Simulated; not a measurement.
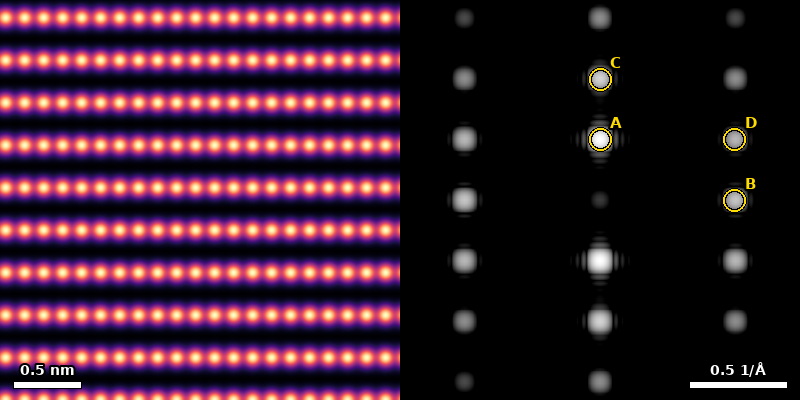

Z-contrast image of ThSb (Fm-3m, No. 225) along [210]. The image is simulated as a sum over atoms of Z^1.8, blurred by a 0.93 Å probe (no channelling). The probe carries 25 % of its weight in a tail 2.5 times as wide. The display is stretched by a gamma of 0.65; percentages refer to the linear signal. Structure: coordinates from a relaxation with DFT, PAW plane waves, pbe; the starting structure was generated, so it need not be a known form of this composition.

The right panel is the modulus of the image's Fourier transform on a logarithmic scale.

a = 6.372 Å, b = 6.372 Å, c = 6.372 Å, α = 90.00°, β = 90.00°, γ = 90.00°

Index the marked spots and give their plane spacings (the zone axis points at the viewer; indices equivalent by symmetry, or all signs reversed, are as good).

A: (0 0 -2), d = 3.19 Å; B: (2 -4 0), d = 1.42 Å; C: (0 0 -4), d = 1.59 Å; D: (2 -4 -2), d = 1.30 Å. A and B enclose 90°, and every spot obeys the zone law hu + kv + lw = 0 for [210].

The run behind this (2 atoms in its input) needed 22 s of wall time on 2 threads of Arm Neoverse N1, with a peak memory of 0.42 GiB. Command: `dft run input.yaml --threads 2 --pin off --max-ram 2560MiB --backend cpu --events-out ev --progress --plain --runs-dir out`. The host was shared with other jobs. The program was a development build.
